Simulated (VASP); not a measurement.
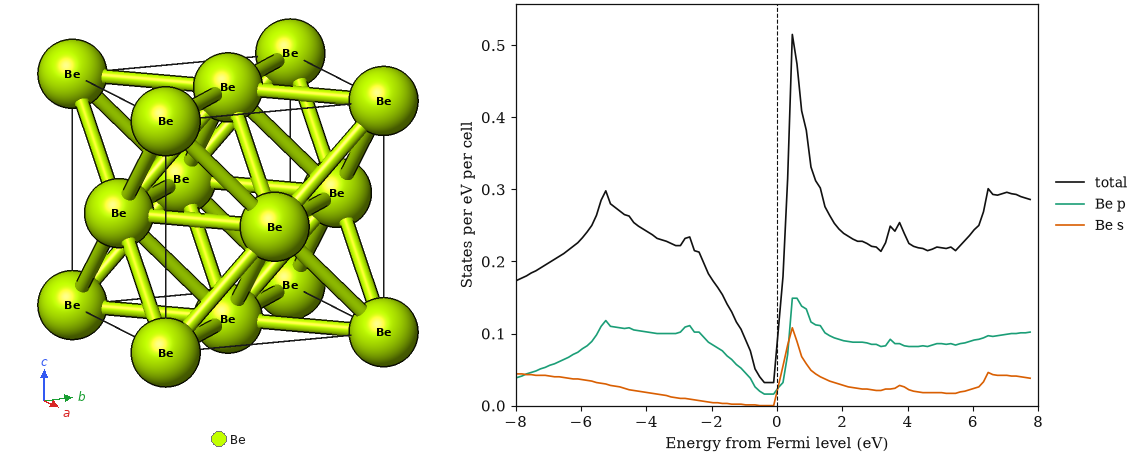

Density of states, beside the structure. Energies are counted from the Fermi level. The partial curves are projected inside the PAW spheres; the rest of the total lies in parts that aren't drawn and between the spheres.

The material is fcc Be, space group Fm-3m, 1 atom in the primitive cell; cubic a = 3.158 Å.

Level of theory: PBE with D3 dispersion, VASP PAW PBE potentials, release 64 (Be_sv), no spin polarisation, no spin-orbit coupling, 14×14×14 k mesh in the self-consistent step, 520 eV cutoff, Fermi-Dirac smearing of 0.05 eV; code VASP.

### Metal or insulator, and how many states lie at the Fermi level?

It is a metal. The density of states is about 0.084 per eV and cell at the Fermi level (mean within 0.1 eV) and changes fast nearby: within 0.3 eV it runs from 0.032 to 0.29 per eV and cell.

### Where is the tallest peak in the window, and which states make it?

The tallest peak in the window is at 0.5 eV; by projected weight it is Be p (57 %) and Be s (43 %).

The density of states was taken on a 21×21×21 mesh with the tetrahedron method. The cell was built by a generator and needn't be a form met in nature.

Time and hardware: the VASP run behind this took 10 s of wall time on one MPI rank of Intel Xeon Platinum 8488C (Sapphire Rapids). Command: `mpirun -np 1 vasp_std > vasp.out`. The host was shared with other jobs, which can slow a run.
